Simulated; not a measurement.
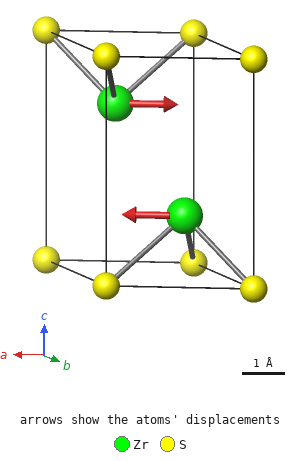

The lowest optical mode of solid Zr2S (a generated structure), space group P-3m1 (No. 164), at the zone centre. The red arrows are the displacements of the atoms (eigenvector over the root of the mass), of arbitrary overall length and sign. The picture is a ball-and-stick view of the cell of the calculation, seen from a free direction.

Theory: DFT PBE, scalar-relativistic, plane waves, PAW.

Input
```yaml
crystal:
  lattice:
    - [3.5489765029, 0.0, 0.0]
    - [-1.7744882515, 3.0735038089, 0.0]
    - [0.0, 0.0, 5.5957028147]
  atoms:
    - { symbol: Zr, position: [0.3333333333, 0.6666666667, 0.2762066448] }
    - { symbol: Zr, position: [0.6666666667, 0.3333333333, 0.7237933552] }
    - { symbol: S, position: [0.0, 0.0, 0.0] }
basis:
  ecutwfc: 420
kpoints:
  mp_grid: { grid: [18, 18, 8] }
hamiltonian:
  xc: pbe
scf:
  occupations: { method: fermi_dirac, width: 0.15 }
output:
  eigenvalues: true
phonons:
  method: dfpt
  eigenvectors: true
  qmesh: [2, 2, 1]
  temperatures: { t_max: 1000, t_step: 100 }
  qpath:
    path:
      - [[0.0, 0.0, 0.0], [0.5, 0.0, 0.0], [0.33333333, 0.33333333, 0.0], [0.0, 0.0, 0.0], [0.0, 0.0, 0.5], [0.5, 0.0, 0.5], [0.33333333, 0.33333333, 0.5], [0.0, 0.0, 0.5]]
      - [[0.5, 0.0, 0.5], [0.5, 0.0, 0.0]]
      - [[0.33333333, 0.33333333, 0.5], [0.33333333, 0.33333333, 0.0]]
    npoints: 8
```

Run as
```bash
dft run input.yaml --threads 1 --pin off --max-ram 2560MiB --backend cpu --events-out ev --progress --plain --runs-dir out
```

The frequencies depend somewhat on the k-mesh and the smearing.

Is this crystal at a minimum with respect to the drawn distortion?

Yes: this softest mode has a real frequency, and so have all others here. That speaks for this wave vector alone: the rest of the zone isn't judged here. This is the E_g mode (doubly degenerate; one member of the set is drawn) at 124 cm⁻¹, the lowest optical level, Raman-active by symmetry. The S atoms stay at rest; atoms of one kind move against one another, with no net shift of their sublattice.

Limits of the set-up: without a dispersion correction the spacing of layers or molecules that only dispersion holds together is unreliable.

Run time: a run of the PBE phonon calculation behind this took 27 min (wall time) on one thread of Arm Neoverse V2, with a peak memory of 1.8 GiB. The host was shared, so the time is rough. The program was a development build.
